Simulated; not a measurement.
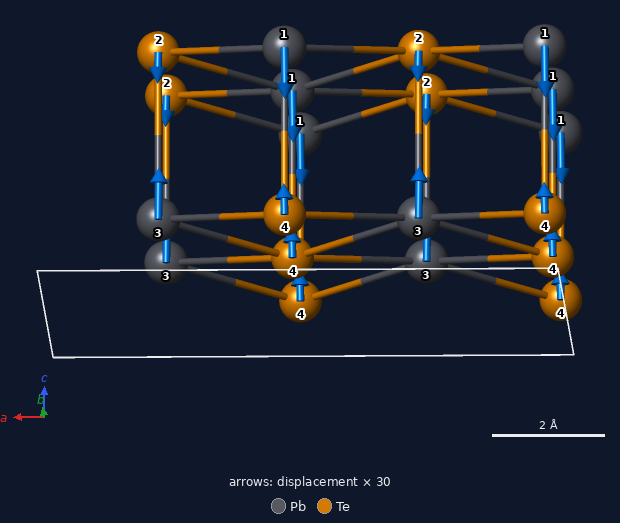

This is a relaxation of a slab of composition TePb. The starting structure is drawn; blue arrows show the displacements (the part carried along by the change of the cell is left out), magnified 30 times.

A ball-and-stick model of the 2 × 2 repeat of the cell, outlined in the plane, without the vacuum, seen from a free direction.

Method: DFT, LDA, plane waves, PAW.

The input:
```yaml
crystal:
  lattice:
    - [4.6522833018, 0.0, 0.0]
    - [0.0, 4.6476229396, 0.0]
    - [0.0, 0.0, 29.5429140992]
  atoms:
    - { symbol: Pb, position: [0.0501904556, 0.0, 0.3673929432] }
    - { symbol: Te, position: [0.5498095444, 0.5, 0.378046785] }
    - { symbol: Pb, position: [0.5501904556, 0.5, 0.2757392791] }
    - { symbol: Te, position: [0.0498095444, 0.0, 0.2650854374] }
  periodic: [true, true, false]
kpoints:
  mp_grid: { grid: [6, 6, 1] }
hamiltonian:
  xc: lda
scf:
  occupations: { method: fermi_dirac, width: 0.02 }
relax:
  f_tol: 0.005
  cell: {}
```

Which element moves most?

Answer. Lead: up to 0.031 Å, against 0.019 Å for tellurium.

What did the optimiser do to the structure, and how much energy did it gain?

Answer. The largest moves relative to the cell and the layer's centre, 0.031 Å, are those of Pb1 and Pb3. Pb3 goes along the normal (+c). Largest moves by element: Pb 0.031 Å, Te 0.019 Å. In the plane the drawn cell goes a 9.305 → 9.014 Å (−3.1 %), b 9.295 → 9.014 Å (−3.0 %). Some distances before and after: Pb1–Te2 3.302 → 3.203 Å, Pb1–Te4 3.022 → 2.972 Å. After 4 accepted moves (5 points after the start) the energy has fallen by 0.117 eV per cell of the calculation. Largest force component: 0.33 eV/Å at the start, 0.0028 eV/Å at the end. At 1 point the geometry stayed and the basis and grid were re-selected for the new cell (energy shift of 1.3 meV per cell of the calculation at most each time).

Run time: the LDA relaxation behind this (4 atoms in its input) needed 30 s of wall time on one NVIDIA H100 GPU, with one thread of AMD EPYC 7R13 (Zen 3). The host was shared with other jobs. The program was a development build.
